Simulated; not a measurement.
MoS: single-point calculation

The run: single-point calculation of MoS (Fm-3m, 2 atoms in the cell). Method and program: DFT PBEsol, scalar-relativistic, plane waves, PAW, spin-polarised.

The structure was built on a prototype by a generator; it need not be a known phase. It belongs to a series of runs on one base structure; here: volume fm: 1.3 V/V0. Figures and captions count atoms from 1; the log counts them from 0 in places.

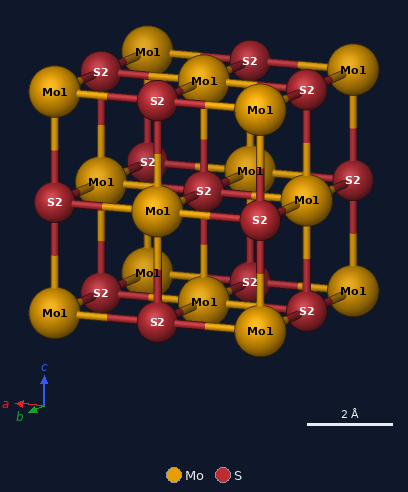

**Figure 1.** The structure (ball-and-stick view of the cell 4 times as large as that of the calculation, set on its symmetry axes, seen at an oblique angle; atoms are numbered from 1 in the order of the input). An atom can appear more than once, as a periodic image. Near neighbours in the periodic cell (some may lie outside the picture): Mo has 6 S at 2.67 Å; S has 6 Mo at 2.67 Å.

Input
```yaml
crystal:
  lattice:
    - [0.0, 2.6715337942, 2.6715337942]
    - [2.6715337942, 0.0, 2.6715337942]
    - [2.6715337942, 2.6715337942, 0.0]
  atoms:
    - { symbol: Mo, position: [0.0, 0.0, 0.0], spin: 3.5 }
    - { symbol: S, position: [0.5, 0.5, 0.5] }
basis:
  ecutwfc: 420
kpoints:
  mp_grid: { grid: [14, 14, 14] }
hamiltonian:
  xc: pbesol
scf:
  occupations: { method: gaussian, width: 0.1 }
  lower_state_search: "off"
output:
  forces: true
  stress: true
  eigenvalues: true
  populations: true
magnetization:
  spin_polarized: true
```

Run as:
```bash
dft run input.yaml --threads 1 --pin off --max-ram 2560MiB --backend cpu --events-out ev --progress --plain --runs-dir out
```

Output
```
Engine: dft, x86_64-unknown-linux-gnu
Pseudopotentials: kind: paw
Pseudopotential: Mo, paw, valence charge 14, recommended cutoff 420 eV (normal), Mo.paw
Pseudopotential: S, paw, valence charge 6, recommended cutoff 420 eV (normal), S.paw
Functional definition: PBEsol
  exchange = pbesol_x
  correlation = pbesol_c
Crystal: 2 atoms, lattice volume = 38.134 Å³
Basis set: ecut = 420 eV, 725 PW (Γ), exchange–correlation on 54×54×54 points (8 copies of the dense FFT grid, shifted against one another)
Bands: 16, of which v1, the nominal top of the filled ones, is band 10 counted from 1 (9 counted from 0)
Symmetry: 48 space group operations
Space group: Fm-3m (ITA 225), of the structure as read, at distance tolerance 3.4e-5 Å
Magnetic group: BNS 225.116 (UNI 1618), of the structure as read, at distance tolerance 3.4e-5 Å
k-points: 104 of 2744
Non-local potential: Mo, projectors of the file, l = 0: 3, l = 1: 2, l = 2: 2, l = 3: 1
Non-local potential: S, projectors of the file, l = 0: 2, l = 1: 2, l = 2: 2
PAW form: soft (Blöchl's): semilocal exchange-correlation on the pseudo side does not see the compensation charge
PAW frozen core: Mo, regenerated for the run's functional, and the local potential with it (the file was generated under x = pbe(κ = 0.804, μ = 0.2195149727645171), c = pbe(β = 0.06672455060314922))
PAW frozen core: S, regenerated for the run's functional, and the local potential with it (the file was generated under x = pbe(κ = 0.804, μ = 0.2195149727645171), c = pbe(β = 0.06672455060314922))
PAW one-centre angular grid: Mo, 590 points (default); XC on 64 Gauss nodes
PAW one-centre angular grid: S, 110 points (default); XC on 64 Gauss nodes
Initial density: superposition of atomic densities (chi_scale 0.1, normalization cell)
Starting moments: Σ|m| = 3.5 μB on 1 of 2 sites
Initial wavefunctions: pseudopotential atomic-orbital guess
Functional: x = pbesol(κ = 0.804, μ = 0.12345679012345678), c = pbesol(β = 0.046)
SCF iter   1: F=—  HF=-5781.924598 eV  |F-HF|=—  |Δ(HF+E_count)|=         —  Δρ=5.15e-2 (↑5.15e-2 ↓2.04e-2)  dr2=2.70e0  dr2_m=1.75e-1  M=2.632 μB ∫|m|=2.642 μB  β_m=0.30  ethr=3.10e-3  ⟨swp⟩=5.1  Hψ=17739  notcnv=0
preconditioner: auto → Kerker (q_TF=auto, 2.450 Å⁻¹)  [metal: Δε(μ)=0.006 eV  Ē_g=9.493 eV  σ=0.100 eV  W_gap=0.03  n_scr=14 (ndim 8)  ℏωp=20.8 eV  f_vac=0.000  D(μ)=3.23/eV (n_scr^D=50)]
spin=Collinear: Kerker preconditioning applied to the charge; magnetization (m = ρ↑ − ρ↓) channel mixes plain (no charge-response kernel on spin).
SCF iter   2: F=—  HF=-5781.478038 eV  |F-HF|=—  |Δ(HF+E_count)|=   4.47e-1  Δρ=3.28e-2 (↑3.28e-2 ↓1.30e-2)  dr2=7.84e-1  dr2_m=9.06e-2  M=2.812 μB ∫|m|=2.828 μB  β_m=0.30  ethr=3.10e-3  ⟨swp⟩=2.0  Hψ=5911  notcnv=0  defer=239
Mixer restart at iter 2: flushing history
spin-set hold released at iteration 2 (the charge has settled, or the pull on large starting moments outlasts its swing): the magnetisation degrees of freedom join the quasi-Newton model from the next iteration; the mixer history was flushed
SCF iter   3: F=—  HF=-5781.380099 eV  |F-HF|=—  |Δ(HF+E_count)|=   9.79e-2  Δρ=2.19e-2 (↑2.19e-2 ↓9.38e-3)  dr2=2.68e-1  dr2_m=4.33e-2  M=2.811 μB ∫|m|=2.828 μB  β_m=0.53  ethr=3.10e-3  ⟨swp⟩=1.9  Hψ=3713  notcnv=0  defer=239
SCF iter   4: F=—  HF=-5781.358057 eV  |F-HF|=—  |Δ(HF+E_count)|=   2.20e-2  Δρ=5.89e-3 (↑5.89e-3 ↓3.72e-3)  dr2=8.06e-3  dr2_m=4.34e-3  M=2.751 μB ∫|m|=2.762 μB  β_m=0.74  ethr=1.34e-3  ⟨swp⟩=2.2  Hψ=5574  notcnv=0  defer=244
SCF iter   5: F=—  HF=-5781.363882 eV  |F-HF|=—  |Δ(HF+E_count)|=   5.82e-3  Δρ=8.22e-4 (↑8.22e-4 ↓6.44e-4)  dr2=7.50e-5  dr2_m=1.51e-4  M=2.700 μB ∫|m|=2.706 μB  β_m=0.84  ethr=4.03e-5  ⟨swp⟩=2.3  Hψ=4954  notcnv=0  defer=244
SCF iter   6: F=—  HF=-5781.364102 eV  |F-HF|=—  |Δ(HF+E_count)|=   2.21e-4  Δρ=2.47e-4 (↑2.47e-4 ↓2.27e-4)  dr2=3.86e-6  dr2_m=1.77e-5  M=2.692 μB ∫|m|=2.697 μB  β_m=0.92  ethr=3.75e-7  ⟨swp⟩=2.0  Hψ=5319  notcnv=0  defer=244
SCF iter   7: F=—  HF=-5781.364124 eV  |F-HF|=—  |Δ(HF+E_count)|=   2.22e-5  Δρ=8.70e-5 (↑8.70e-5 ↓6.68e-5)  dr2=5.14e-7  dr2_m=1.84e-6  M=2.688 μB ∫|m|=2.692 μB  β_m=0.96  ethr=1.93e-8  ⟨swp⟩=2.0  Hψ=5211  notcnv=0  defer=244
SCF iter   8: F=—  HF=-5781.364127 eV  |F-HF|=—  |Δ(HF+E_count)|=   2.23e-6  Δρ=2.13e-5 (↑2.13e-5 ↓1.57e-5)  dr2=3.46e-8  dr2_m=1.09e-7  M=2.687 μB ∫|m|=2.690 μB  β_m=0.98  ethr=5.00e-10  ⟨swp⟩=7.9  Hψ=15613  notcnv=0
SCF iter   9: F=-5781.364127 eV  HF=-5781.364127 eV  |F-HF|=3.40e-10  |Δ(HF+E_count)|=   1.50e-7  Δρ=2.24e-6 (↑2.24e-6 ↓1.39e-6)  dr2=1.47e-9  dr2_m=9.06e-10  M=2.686 μB ∫|m|=2.690 μB  ethr=1.73e-10  ⟨swp⟩=3.6  Hψ=8754  notcnv=0
SCF 1 converged in 9 iterations: F = -5781.364127 eV  dr2 = 1.47e-9
  greatest PAW one-centre occupation: 0.999 electrons in one spin orbital (limit 2), on the Mo atom at site 0 (counted from 0), in its partial waves of l = 0
SCF converged after 9 iterations
Magnetization: 2.6860 μB (11.3430 up, 8.6570 down)
Absolute magnetization: 2.6900 μB (∫|ρ↑−ρ↓|, with the PAW one-centre terms)
Spin contamination: 0.0158 ħ² per cell (⟨S²⟩ above its minimum at these occupations)
Per-site moments (μB) at R_I (Å): [(2.067439620885803, 1.1020076901075002), (0.04327002239503935, 1.1020076901075002)]
Free energy (F): -5781.364127 eV
Harris-Foulkes:  -5781.364127 eV  (|F-HF|=3.40e-10)
Internal energy: -5781.355593 eV  (E = F + TS)
E sigma→0 (E₀):  -5781.359860 eV
Entropy (-TS):   -0.008534 eV (-4.267 meV/atom)
Fermi energy:    12.414683 eV
--- Per-component energies (eV) ---
  E_band       = -145.750985
  E_kinetic    = 544.404846
  E_local      = -1232.350751  (includes V_loc(G=0)·N_el)
  E_nonlocal   = 176.461860
  E_hartree    = 414.625915
  E_xc         = -275.509932
  E_vxc        = -311.929435  (∫ρ·V_xc dr)
  E_paw        = -3729.236366  (= ΣΔE_a)
  E_vpaw       = -151.590437  (= ΣTr[D̂ρ^β])
  E_aug_tail   = 0.000038  (compensation charges beyond the density's cutoff)
  E_ewald      = -1680.022451
  E_core_change = 0.271249  (= ΣΔE_core)
  E_smearing   = -0.008534  (= −TS)
  E_closure    = 0.000000  (closes the sum)
  Σ components = -5781.364127   (vs F -5781.364127, Δ=0.00e0)
--- Forces (eV/Å), atoms counted from 1 ---
  atom   1  Mo    -0.00000000     0.00000000    -0.00000000
  atom   2  S      0.00000000    -0.00000000     0.00000000
  max |Σ_I F_I| component: 2.37e-30 eV/Å
--- Stress (GPa, compression-positive) ---
      -18.144869       0.000000       0.000000
        0.000000     -18.144869      -0.000000
        0.000000       0.000000     -18.144869
  P = ⅓ Tr σ = -18.1449 GPa (-181.449 kbar)
--- Band table (eV; the first three rows and the last of 208) ---
  k-point 0 ↑: bands = ["-49.3336", "-23.4898", "-23.4898", "-23.4898", "-2.4748", "9.7485", "9.7485", "9.7485", "10.2309", "10.2309", "10.2309", "10.6519", "10.6519", "13.8425", "20.9444", "23.0352"]
  k-point 1 ↑: bands = ["-49.3334", "-23.4937", "-23.4903", "-23.4903", "-2.4243", "9.1825", "9.2972", "9.2972", "10.3278", "10.3278", "10.5221", "11.1444", "11.1444", "14.1720", "20.8949", "22.8759"]
  k-point 2 ↑: bands = ["-49.3327", "-23.5045", "-23.4916", "-23.4916", "-2.2784", "8.2761", "8.6767", "8.6767", "10.5058", "10.5058", "10.7970", "11.9905", "11.9905", "14.9499", "20.4996", "22.3259"]
  k-point 103 ↓: bands = ["-47.8390", "-21.9065", "-21.8973", "-21.8829", "-1.2238", "7.2450", "7.4692", "7.5625", "12.5340", "13.3585", "13.6916", "14.0023", "14.2681", "18.5011", "20.3979", "20.5803"]
--- Löwdin populations: 2 sites ---
  site symbol       q [e]    m [muB]
     0     Mo     13.6421     2.6461
     1      S      6.2478     0.0216
  spilling = 0.005507 (of n_electrons = 20.000000)
```

File populations.tsv
```
# site	symbol	l	j	q_up	q_dn
# orbitals = lowdin
# n_electrons = 20.000000
# spilling = 0.005507
0	Mo	0_4S	-	0.992569	0.992190
0	Mo	0_5S	-	0.284747	0.214906
0	Mo	1_4P	-	2.997293	2.997147
0	Mo	2_4D	-	3.869505	1.293748
1	S	0_3S	-	0.853947	0.839487
1	S	1_3P	-	2.280746	2.273579
```

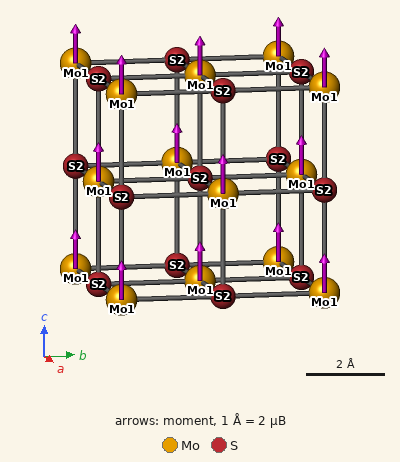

**Figure 2.** Magnetic moments of the sites as pink arrows (ball-and-stick view of the cell 4 times as large as that of the calculation, set on its symmetry axes, seen slightly off an axis; atoms are numbered from 1 in the order of the input); small moments hardly show. The run is collinear, so the axis drawn is arbitrary. Site moments: Mo1 (2.07 μB). They are counted near the atoms and needn't add up to the moment of the cell.

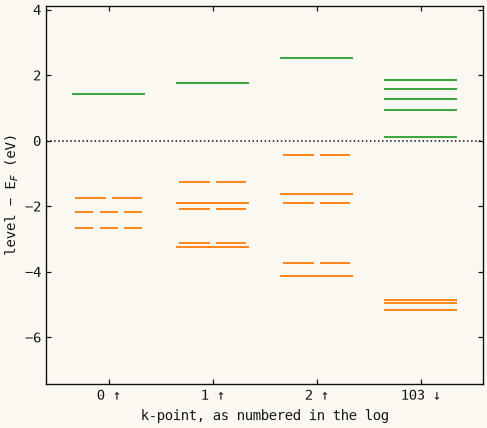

**Figure 3.** Kohn–Sham levels near the Fermi level (dotted) at the few k-points that the log prints; levels within 0.02 eV of each other stand side by side. The system is metallic on the full mesh.

Key numbers

- outcome: converged
- space group (tolerance 0.01 Å): Fm-3m (225)
- electrons treated: 20
- free energy: −5781.3641 eV
- Fermi energy: 12.415 eV
- gap on the k-point mesh: none (metallic)
- net moment of the cell: 2.69 μB
- integrated absolute moment: 2.69 μB
- pressure: −18.14 GPa
- largest force (length of the vector): under 0.001 eV/Å
- hardware: 1 thread of Intel Xeon @ 2.50GHz (Skylake/Cascade Lake), 32 GiB of memory available, shared host
- wall time: 11 s
- peak memory: 0.45 GiB

Remarks

The cell is under a tension of 18.1 GPa at this level, so it is not at its volume of zero pressure.
